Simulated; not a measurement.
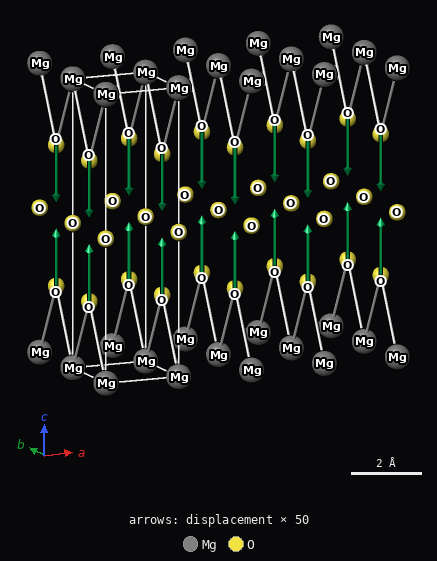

A relaxation of a crystal of MgO$_{3}$ (a generated structure, set up in Pmmm) (coarse preliminary run). The starting structure is drawn; green arrows show the displacements (the part carried along by the change of the cell is left out), 50 times their true length.

The picture is a ball-and-stick view of the cell of the calculation, repeated 4 × 2 × 1 with one cell outlined, seen slightly off an axis.

These are results of DFT PBE, scalar-relativistic, plane waves, PAW, not measurements.

The input:
```yaml
crystal:
  lattice:
    - [2.27566509, 0.0, 0.0]
    - [0.0, 2.35000637, 0.0]
    - [0.0, 0.0, 8.4438435]
  atoms:
    - { symbol: Mg, position: [0.0, 0.0, 0.0] }
    - { symbol: O, position: [0.0, 0.5, 0.25604299] }
    - { symbol: O, position: [0.0, 0.0, 0.5] }
    - { symbol: O, position: [0.0, 0.5, 0.74395701] }
basis:
  ecutwfc: 420
kpoints:
  mp_grid: { grid: [8, 8, 2] }
hamiltonian:
  xc: pbe
scf:
  occupations: { method: gaussian, width: 0.1 }
  lower_state_search: "off"
output:
  forces: true
  stress: true
  eigenvalues: true
relax:
  adjacent_minimum: "off"
  f_tol: 0.04
  max_steps: 70
  cell: { stress_tol: 0.4 }
```

Run as
```bash
dft run input.yaml --threads 1 --pin off --max-ram 2048MiB --backend cpu --events-out ev --progress --plain --runs-dir out
```

### Which element moves most?

Oxygen: up to 0.035 Å, against 0.000 Å for magnesium.

### What did the optimiser do to the structure, and how much energy did it gain?

Over 36 accepted moves (48 points after the start) the energy falls by 1745 meV per atom. Largest force component: 1.9 eV/Å at the start, 0.0053 eV/Å at the end. The pressure goes from −2.64 to 0.13 GPa. The line search rejected the trial step at point 12 of the run, counted from 0. The SCF was repeated 11 times at an unchanged geometry on a basis and grid sized afresh for the cell, which shifted the energy by 124 meV per atom at most. The largest moves relative to the cell, 0.035 Å, are those of O2 and O4. O2 goes along +c. Mg stays in place. The drawn cell changes as follows: a 2.276 → 4.945 Å (+117.3 %), b 2.350 → 2.809 Å (+19.5 %), c 8.444 → 5.246 Å (−37.9 %); the volume changes by +61.4 %. Some distances before and after: Mg1–Mg1 2.276 → 4.945 Å, Mg1–O2 2.461 → 1.967 Å, Mg1–Mg1 (another image) 2.350 → 2.809 Å. Bond angles that change, for instance: Mg1–O4–Mg1 57.0° → 91.1°, O2–Mg1–O4 123.0° → 88.9°, O2–Mg1–O2 57.0° → 91.1°. The space group stays Pmmm (No. 47). The run took 2.2 min on 1 thread of Intel(R) Xeon(R) Platinum 8375C CPU @ 2.90GHz (Ice Lake), with other jobs on the host, peak memory 0.41 GiB.
